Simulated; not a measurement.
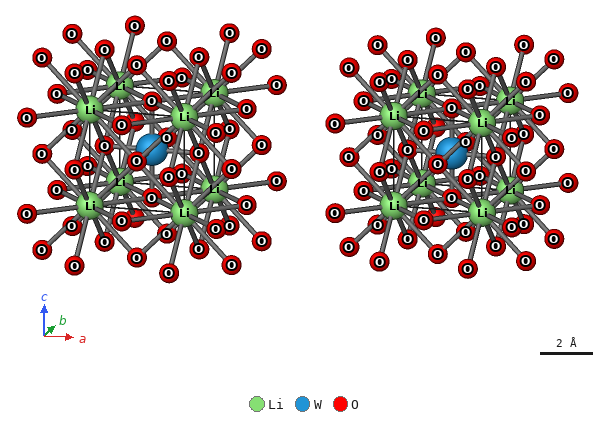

Two geometries of crystalline LiWO3 (a generated structure, set up in Pm-3m) (coarse preliminary run), drawn at one scale. One is the start of a relaxation, the other its converged end. Style: ball-and-stick. Shown: the cell of the calculation, slightly off an axis.

These are results of an electronic-structure code, DFT PBE, scalar-relativistic, plane waves, PAW, not measurements. (plane-wave cutoff 420 eV; k-point mesh 6 × 6 × 6; occupations gaussian; smearing width 0.1 eV; no spin polarisation; cell and atoms relaxed; force threshold 0.05 eV/Å; at most 80 steps)

### Which one is relaxed?

The left one is the relaxed one. The energy falls by 2.011 eV per cell of the calculation in 4 accepted moves (6 points after the start). All forces vanish by symmetry, so only the cell relaxes. Pressure: 70.11 GPa at the start and 0.36 GPa at the end. The SCF was repeated twice at an unchanged geometry on a basis and grid sized afresh for the cell, which shifted the energy by 0.124 eV per cell of the calculation at most. No atom moves by more than 0.005 Å relative to the cell. The volume changes by +23.0 %, with a = b = c 3.627 → 3.887 Å (+7.1 %). Among the contacts that change: Li–O 2.565 → 2.748 Å, O–W 1.814 → 1.943 Å. The space group stays Pm-3m (No. 221). The run took about 13 core-seconds on a shared host.

Limits of the set-up: an odd number of electrons was run without spin polarisation, which fails if the electron would localise.
